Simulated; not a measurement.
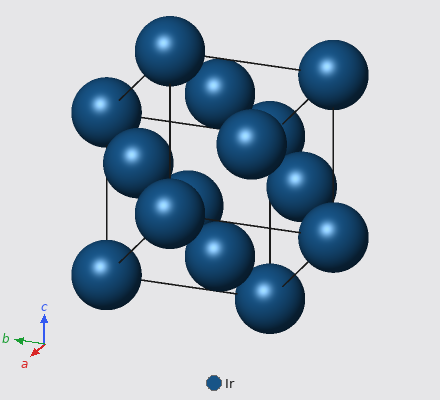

Ir (Fm-3m, No. 225): the input geometry of an electronic-structure calculation (not necessarily at equilibrium).

```
Ir
1.0
     3.84570    0.00000    0.00000
     0.00000    3.84570    0.00000
     0.00000    0.00000    3.84570
Ir
4
Direct
  0.00000 0.00000 0.00000
  0.00000 0.50000 0.50000
  0.50000 0.00000 0.50000
  0.50000 0.50000 0.00000
```

Question: What will a HAADF-like image along [110] show? Simulation: incoherent imaging, intensity Z^1.7 per atom, probe width 1.30 Å, thin sample. The probe carries 15 % of its weight in a tail 2.5 times as wide. A slight drift and the speckle of an amorphous layer were added.

Answer: The columns repeat on a centred rectangular net of 2.72 × 3.85 Å (plane group c2mm). All columns are alike (Ir). The shortest distance between visible columns is 2.36 Å in projection. Along the beam the structure repeats every 2.72 Å (by the cell; the image doesn't show it).

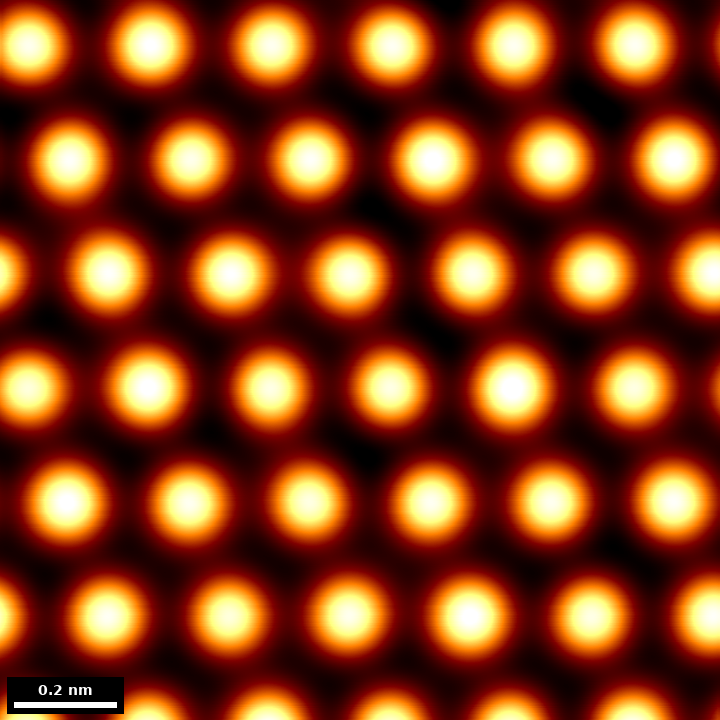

The simulated image.

Timing: the calculation behind this took 11 s on one thread (processor not recorded). The program was a development build.
